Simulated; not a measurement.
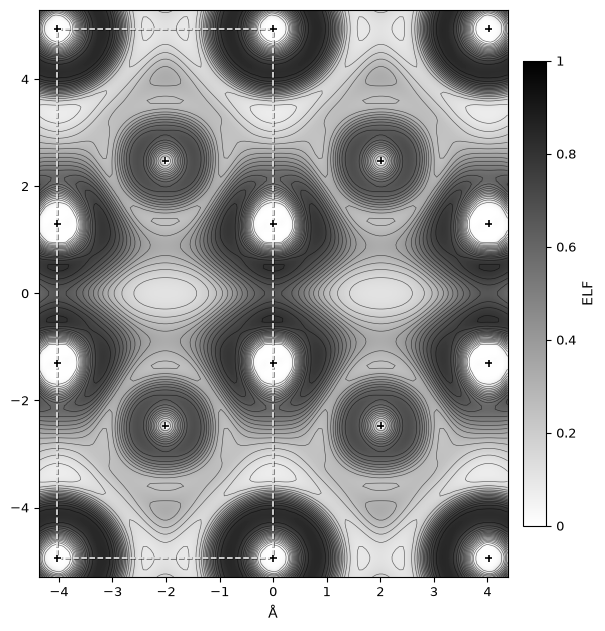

The ELF on a plane through atoms (crosses mark nuclei in the plane).

Level of theory: DFT PBEsol, scalar-relativistic, plane waves, PAW.

Candidates:
A. HfO2, a = 7.20 Å, b = 7.20 Å, c = 8.88 Å, α = 90.00°, β = 90.00°, γ = 120.00°. Space group R3m; a generated structure, not necessarily the stable one; computed pressure about −5 GPa in this cell.
B. LaP2Ru2, a = 4.03 Å, b = 4.03 Å, c = 9.89 Å, α = 90.00°, β = 90.00°, γ = 90.00°. Space group I4/mmm; a generated structure, not necessarily the stable one; computed pressure about 5 GPa in this cell; computed without spin polarisation.

### Which system is this?

Candidate B: LaP2Ru2 on the (010) plane of the conventional cell, which holds La, Ru and P. P–Ru (2.33 Å): the ELF peaks at about 0.75 in the valence shell of P, 0.8 Å from its nucleus, and is about 0.40 at the midpoint. La–Ru (3.19 Å): the ELF is about 0.15 at the midpoint: no localised pair shows between them.

Wall-clock times: PBEsol cell relaxation (5 atoms), 18 s on 4 threads of AMD EPYC 7R13 (Zen 3); PBEsol relaxation (12 atoms), 2.1 min on 4 threads of Arm Neoverse V1. Each time covers all that its run computed. The hosts were shared with other jobs. The program was a development build.
